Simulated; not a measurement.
Run report: Ti$_{24}$O$_{48}$H (charge −1), single-point calculation (part 2 of 2)

Ti$_{24}$O$_{48}$H (defect cell, 73 atoms in the cell, total charge −1); DFT, HSE06, PAW, plane waves; cutoff 420 eV, 1×1×1 k-mesh, Fermi–Dirac smearing of 0.01 eV.

Log, continued
```
SCF iter   1: F=—  HF=-87313.378504 eV  |F-HF|=—  |Δ(HF+E_count)|=         —  Δρ=2.20e-6  dr2=6.10e-8  ethr=9.44e-11  ⟨swp⟩=13.0  Hψ=1291  notcnv=0
preconditioner: auto → none  [insulator: Δε(μ)=0.335 eV  Ē_g=11.913 eV  σ=0.010 eV  W_gap=1.00  n_scr=234 (ndim 8)  ℏωp=26.8 eV  f_vac=0.018  D(μ)=0.00/eV (n_scr^D=0)]
SCF iter   2: F=—  HF=-87313.378504 eV  |F-HF|=—  |Δ(HF+E_count)|=   2.04e-8  Δρ=2.16e-6  dr2=8.38e-8  ethr=8.28e-12  ⟨swp⟩=6.0  Hψ=985  notcnv=0
SCF iter   3: F=—  HF=-87313.378504 eV  |F-HF|=—  |Δ(HF+E_count)|=   6.26e-9  Δρ=1.16e-6  dr2=1.61e-8  ethr=8.28e-12  ⟨swp⟩=5.0  Hψ=735  notcnv=0
SCF iter   4: F=—  HF=-87313.378504 eV  |F-HF|=—  |Δ(HF+E_count)|=   3.77e-9  Δρ=7.17e-7  dr2=4.55e-9  ethr=4.25e-12 (applied; sched 1.86e-12)  ⟨swp⟩=8.0  Hψ=721  notcnv=0  defer=1
SCF iter   5: F=—  HF=-87313.378504 eV  |F-HF|=—  |Δ(HF+E_count)|=   5.22e-9  Δρ=6.71e-7  dr2=6.59e-9  ethr=4.28e-12 (applied; sched 1.00e-12)  ⟨swp⟩=7.0  Hψ=659  notcnv=0
SCF iter   6: F=—  HF=-87313.378504 eV  |F-HF|=—  |Δ(HF+E_count)|=  3.64e-10  Δρ=4.65e-7  dr2=2.74e-9  ethr=7.63e-12 (applied; sched 1.00e-12)  ⟨swp⟩=2.0  Hψ=652  notcnv=0
SCF iter   7: F=—  HF=-87313.378504 eV  |F-HF|=—  |Δ(HF+E_count)|=  7.13e-10  Δρ=3.33e-7  dr2=1.73e-9  ethr=7.61e-12 (applied; sched 1.00e-12)  ⟨swp⟩=2.0  Hψ=651  notcnv=0
SCF iter   8: F=-87313.378504 eV  HF=-87313.378504 eV  |F-HF|=2.91e-10  |Δ(HF+E_count)|=  4.37e-11  Δρ=2.09e-7  dr2=3.23e-10  ethr=7.61e-12 (applied; sched 1.00e-12)  ⟨swp⟩=2.0  Hψ=651  notcnv=0
SCF 5 converged in 8 iterations: F = -87313.378504 eV  dr2 = 3.23e-10
  Residual-converged pass: ⟨swp⟩=4.0  Hψ=802  notcnv=0  max |occ|·‖R‖ = 2.2e-7 eV (tolerance 2.7e-7 eV)  dr2=3.97e-10  dr2_onsite=3.58e-11  max |Δocc| = 5.2e-17
hybrid outer 4: dexx = +1.102e-7 eV, tail = 1.55e-9 eV, Δε = 1.48e-4 eV (about 2.51e-5 eV left of the loop's levels), ΔF = 1.07e-4 eV/Å (tail 8.45e-5)
WARN: the filled states extend beyond the cell (their overlap across the Brillouin zone is 0.006, against 0 in a metal and nearly 1 for localised states). With one k-point a hybrid's gap, moments and forces can then be wrong. Use a denser k-mesh, or a larger cell for a defect
NSCF: frozen V_eff on 1 k-points
hybrid SCF converged: 4 outer / 54 inner (+21 warm-up), last move |dexx| = 1.10e-7 eV, tail = 1.55e-9 eV
Free energy (F): -87313.378504 eV
Harris-Foulkes:  -87313.378504 eV  (|F-HF|=2.91e-10)
Internal energy: -87313.378504 eV  (E = F + TS)
E sigma→0 (E₀):  -87313.378504 eV
Entropy (-TS):   -0.000000 eV (-0.000 meV/atom)
Fermi energy:    11.848638 eV
--- Per-component energies (eV) ---
  E_band       = -5943.602713
  E_kinetic    = 15061.011348
  E_local      = -36678.669874  (includes V_loc(G=0)·N_el)
  E_nonlocal   = 2242.983608
  E_hartree    = 13939.808170
  E_xc         = -4779.526431
  E_vxc        = -6001.507244  (∫ρ·V_xc dr)
  E_exx        = -1891.263742  (= α·E_x^exact, valence–valence)
  E_paw        = -31911.529789  (= ΣΔE_a)
  E_vpaw       = -4664.628505  (= ΣTr[D̂ρ^β])
  E_aug_tail   = 0.119071  (compensation charges beyond the density's cutoff)
  E_ewald      = -43290.904669
  E_core_change = -5.406187  (= ΣΔE_core)
  E_smearing   = -0.000000  (= −TS)
  E_closure    = -0.000009  (closes the sum)
  E_deformation_potential = -19.077497  (in the stress; not in F)
  Σ components = -87313.378504   (vs F -87313.378504, Δ=0.00e0)
--- Forces (eV/Å), atoms counted from 1 ---
  atom   1  Ti    -0.00696749    -0.01965032     0.00608860
  atom   2  Ti    -0.01609375    -0.01431345     0.04649381
  atom   3  Ti    -0.00927256    -0.02654791    -0.04114059
  atom   4  Ti    -0.02181962     0.00125383     0.00869208
  atom   5  Ti    -0.01736637     0.01745706     0.02505230
  atom   6  Ti    -0.01916103     0.01750636    -0.03498151
  atom   7  Ti     0.00695690    -0.03871043     0.01209885
  atom   8  Ti     0.00671419    -0.00107522     0.01748681
  atom   9  Ti     0.00276860    -0.00964312    -0.03378952
  atom  10  Ti     0.11418318     0.08769200     0.00029224
  atom  11  Ti     0.02273882     0.00129811     0.00773780
  atom  12  Ti     0.02249380     0.01485432    -0.01450435
  atom  13  Ti    -0.02901980    -0.05985653     0.08787194
  atom  14  Ti     0.00115216    -0.03192234     0.01725907
  atom  15  Ti    -0.02565592    -0.06353488    -0.09117804
  atom  16  Ti    -0.00889301     0.01330030     0.02178118
  atom  17  Ti    -0.00211302     0.00089499     0.00059440
  atom  18  Ti    -0.00789078     0.02243170    -0.02728744
  atom  19  Ti     0.00357964     0.00433828     0.01103871
  atom  20  Ti     0.01725026    -0.02259259    -0.01174408
  atom  21  Ti     0.01010305     0.00969707    -0.01281413
  atom  22  Ti    -0.00532782     0.01183254     0.01232249
  atom  23  Ti     0.00842575     0.01882081    -0.00829937
  atom  24  Ti     0.00978360     0.00074062    -0.03271155
  atom  25  O      0.05386762     0.07923323    -0.00401601
  atom  26  O      0.09607705     0.12892746    -0.12253068
  atom  27  O      0.09264303     0.13972247     0.14964817
  atom  28  O      0.09464977     0.05966080     0.01262409
  atom  29  O      0.08993488     0.07687458    -0.03396854
  atom  30  O      0.08539171     0.07251860     0.03838254
  atom  31  O      0.12202637     0.05132196     0.00517135
  atom  32  O      0.07634695     0.07225946    -0.00468571
  atom  33  O      0.08440565     0.07520232     0.02300798
  atom  34  O     -0.03955120    -0.00731622     0.01249542
  atom  35  O      0.06658730     0.07617677     0.04608505
  atom  36  O      0.07071715     0.08438395    -0.01030274
  atom  37  O      0.51964527    -0.50950025    -0.00759306
  atom  38  O     -0.09178510    -0.08185645     0.02384749
  atom  39  O     -0.09523958    -0.07848113    -0.05541300
  atom  40  O     -0.04877831    -0.06630826     0.00467601
  atom  41  O     -0.08794622    -0.09318943    -0.00913176
  atom  42  O     -0.07187554    -0.09174516    -0.01296448
  atom  43  O     -0.06887154    -0.07986377    -0.00261479
  atom  44  O     -0.07422441    -0.07794290    -0.00971989
  atom  45  O     -0.07587701    -0.07906500    -0.00357421
  atom  46  O     -0.07560529    -0.04165193     0.00632431
  atom  47  O     -0.07335477    -0.06190329    -0.07005006
  atom  48  O     -0.07694277    -0.05308086     0.05099638
  atom  49  O     -0.10060134     0.06903168     0.00116026
  atom  50  O     -0.09188505     0.11095181     0.00292359
  atom  51  O     -0.09067830     0.06242284    -0.00252859
  atom  52  O     -0.08833609     0.06948609     0.02144392
  atom  53  O     -0.11500481     0.10607185     0.00652574
  atom  54  O     -0.09632434     0.07389266    -0.02762983
  atom  55  O     -0.09825759     0.08674797     0.03734200
  atom  56  O     -0.10889851     0.08732700    -0.00130042
  atom  57  O     -0.08821983     0.07974386    -0.03194296
  atom  58  O     -0.09657706     0.10244516    -0.03475041
  atom  59  O     -0.09685670     0.07240805     0.00329526
  atom  60  O     -0.10920950     0.09901554     0.03818945
  atom  61  O      0.10703578    -0.10770358     0.03004530
  atom  62  O      0.12217701    -0.08070959     0.00279013
  atom  63  O      0.09202188    -0.10136181    -0.03101295
  atom  64  O      0.09463832    -0.06935110    -0.07023537
  atom  65  O      0.06614045    -0.06199822    -0.00374297
  atom  66  O      0.09484970    -0.07139856     0.07501301
  atom  67  O      0.08508676    -0.08686896    -0.03190120
  atom  68  O      0.06157004    -0.07260690    -0.00466167
  atom  69  O      0.07827606    -0.08067178     0.02302898
  atom  70  O      0.12576734    -0.10417139     0.00721863
  atom  71  O      0.12948020    -0.15032870    -0.00313011
  atom  72  O      0.12683106    -0.09415477    -0.00489658
  atom  73  H     -0.63179841     0.53315749     0.00570324
  max |Σ_I F_I| component: 3.69e-5 eV/Å
--- Charged-cell corrections in eV (Makov–Payne, q = -1.000 e, ε = 100.000) ---
  F (periodic)     = -87313.378504  (uncorrected; the corrections below are reported, never added to it)
  E_corr1          = +0.022537  (monopole, q²α_M/2εL)
  F Makov-Payne    = -87313.355967  (F + E_corr1; no measured alignment; for a localised charge, not one spread in a band: unchecked)
--- Band table (eV) ---
  k-point 0: bands = ["-52.6749", "-52.6560", "-52.6519", "-52.6357", "-52.6325", "-52.6283", "-52.6276", "-52.6156", "-52.6012", "-52.5980", ... 152 levels left out ..., "3.1866", "3.2165", "3.2273", "3.2352", "3.3037", "3.3301", "3.3397", "3.3541", "3.4130", "3.4689", "3.5181", "3.5365", "3.5680", "3.5959", "3.6383", "3.6773", "3.6888", "3.7288", "3.7516", "3.7624", "3.7975", "3.8162", "3.8296", "3.8473", "3.8946", "3.9072", "3.9636", "4.0147", "4.0379",
      "4.0702", "4.0817", "4.1111", "4.1614", "4.2085", "4.2657", "4.2989", "4.3188", "4.3373", "4.3686", "4.4285", "4.5164", "4.5596", "4.6577", "4.7642", "4.8424", "4.8778", "4.8947", "4.9163", "4.9936", "5.0459", "5.0670", "5.0968", "5.1465", "5.1983", "5.2351", "5.2713", "5.2792", "5.3175", "5.3221", "5.3470", "5.3624", "5.4264", "5.4431", "5.4951", "5.5227", "5.5715", "5.6328", "5.6557", "5.6841",
      "5.7080", "5.7239", "5.7478", "5.7892", "5.8444", "5.8784", "5.8975", "5.9303", "5.9696", "6.0129", "6.0631", "6.1048", "6.1471", "6.1882", "6.2265", "6.2377", "6.2666", "6.3286", "6.3881", "6.4347", "6.4928", "6.5133", "6.5291", "6.5478", "6.5577", "6.5995", "6.6167", "6.6219", "6.6441", "6.6748", "6.6973", "6.7350", "6.7630", "6.7963", "6.8063", "6.8380", "6.8754", "6.9006", "6.9406", "6.9970",
      "7.1245", "7.1399", "7.2002", "7.2334", "7.2468", "7.2694", "7.2934", "7.3099", "7.3986", "7.4450", "7.4780", "7.5276", "7.5493", "7.6309", "7.7046", "7.7511", "8.0964", "11.6814", "12.0160", "12.0611", "12.1075", "12.1727", "12.2164", "12.3026", "12.3245", "12.3481", "12.3904", "12.4082", "12.4387", "12.4507", "12.4622", "12.5401", "12.5605", "12.6377", "12.6813", "12.6975", "12.7189", "12.7297", "12.7404", "12.7528",
      "12.7735", "12.8156", "12.8222", "12.8318", "12.8852", "12.9093", "12.9209", "12.9898", "13.0517", "13.1054", "13.1255", "13.1403", "13.1518", "13.1821", "13.1991", "13.2224", "13.2452", "13.2614", "13.2838", "13.3652", "13.3846", "13.3913", "13.4334", "13.4421", "13.4552", "13.4686", "13.4915", "13.5111", "13.5460", "13.5676", "13.5853", "13.6318", "13.6538", "13.6747", "13.6930", "13.7324", "13.7932", "13.8534", "13.8930", "13.9338",
      "13.9761", "14.0430", "14.0499", "14.1034", "14.1210", "14.1400", "14.1852", "14.2608", "14.6791", "14.8347", "14.9906"]
--- Löwdin populations: 73 sites ---
  site symbol       q [e]
     0     Ti     10.4893
     1     Ti     10.4853
     2     Ti     10.4848
     3     Ti     10.4850
     4     Ti     10.4795
     5     Ti     10.4802
     6     Ti     10.4993
     7     Ti     10.4837
     8     Ti     10.4817
     9     Ti     10.4966
    10     Ti     10.4848
    11     Ti     10.4884
    12     Ti     10.5068
    13     Ti     10.5105
    14     Ti     10.5027
    15     Ti     10.4888
    16     Ti     10.4960
    17     Ti     10.4943
    18     Ti     10.4965
    19     Ti     10.4927
    20     Ti     10.4944
    21     Ti     10.4977
    22     Ti     10.4991
    23     Ti     10.4991
    24      O      6.7345
    25      O      6.7038
    26      O      6.7046
    27      O      6.7365
    28      O      6.7330
    29      O      6.7331
    30      O      6.7666
    31      O      6.7370
    32      O      6.7378
    33      O      6.7170
    34      O      6.7269
    35      O      6.7258
    36      O      6.7429
    37      O      6.7234
    38      O      6.7231
    39      O      6.7364
    40      O      6.7338
    41      O      6.7346
    42      O      6.7361
    43      O      6.7365
    44      O      6.7363
    45      O      6.7307
    46      O      6.7216
    47      O      6.7224
    48      O      6.7472
    49      O      6.7395
    50      O      6.7477
    51      O      6.7380
    52      O      6.7214
    53      O      6.7358
    54      O      6.7418
    55      O      6.7324
    56      O      6.7421
    57      O      6.7380
    58      O      6.7405
    59      O      6.7380
    60      O      6.7525
    61      O      6.7296
    62      O      6.7530
    63      O      6.7364
    64      O      6.7467
    65      O      6.7367
    66      O      6.7484
    67      O      6.7331
    68      O      6.7473
    69      O      6.7319
    70      O      6.7208
    71      O      6.7321
    72      H      0.6203
  spilling = 0.003975 (of n_electrons = 578.000000)
```

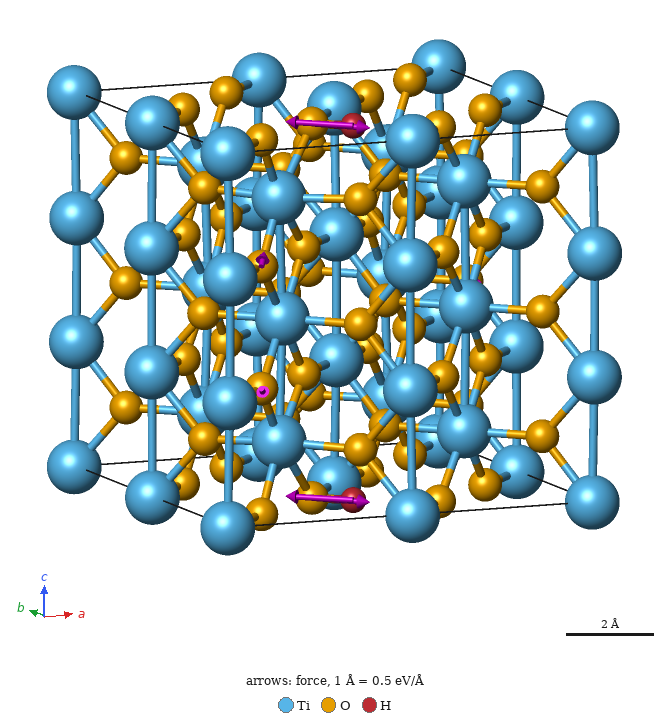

**Figure 1.** Forces on the atoms as pink arrows (ball-and-stick view of the cell of the calculation, seen slightly off an axis); the smallest are left out. The largest act on H73 (0.83 eV/Å); O37 (0.73 eV/Å). Atoms are counted from 1 in the order of the input and aren't labelled in the picture. 

Results in brief

```csv
quantity,value
outcome,converged
electrons treated,578
free energy,−87313.3785 eV
Fermi energy,11.849 eV
largest force (length of the vector),0.827 eV/Å
hardware,"8 threads of Intel Xeon, 18 GiB of memory available, shared host"
wall time,5 min (CPU time 38 min)
peak memory,5.5 GiB
```

Remarks

The program warns: the gap may close elsewhere in the zone; no lower state was ruled out. The k-point mesh may be coarse for a cell of this size, so the results may not be converged.
